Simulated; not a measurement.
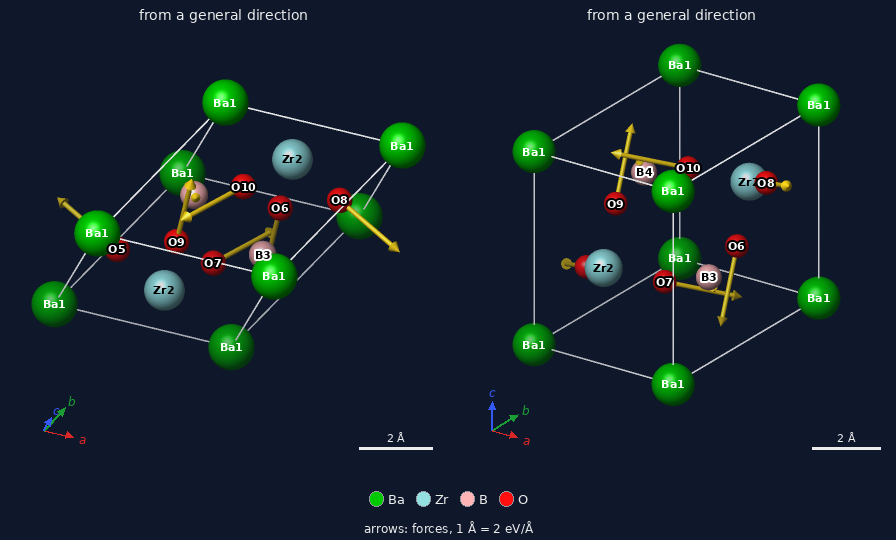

We look at a spheres-only model of the crystal from two general directions. The edges of the simulation cell are marked. The arrows are the computed forces on the atoms.

System: BaZrB$_{2}$O$_{6}$. Setup: DFT, PAW plane waves, PBE; cutoff 420 eV, a 6×6×6 mesh of k-points, Fermi-Dirac smearing of 0.1 eV, no spin polarisation.

Is this an equilibrium geometry?

Answer. No. The atoms still feel forces of up to about 4.2 eV/Å, far above a usual threshold of 0.01 to 0.03 eV/Å.

Note that this is a generated cell, made by putting these elements into a known structure type (the compound may or may not exist in this form), and that it hasn't been relaxed. It went into a calculation with the program.

The run behind this (10 atoms in its input) needed 1.8 min of wall time on one thread (processor not recorded). The program was a development build.
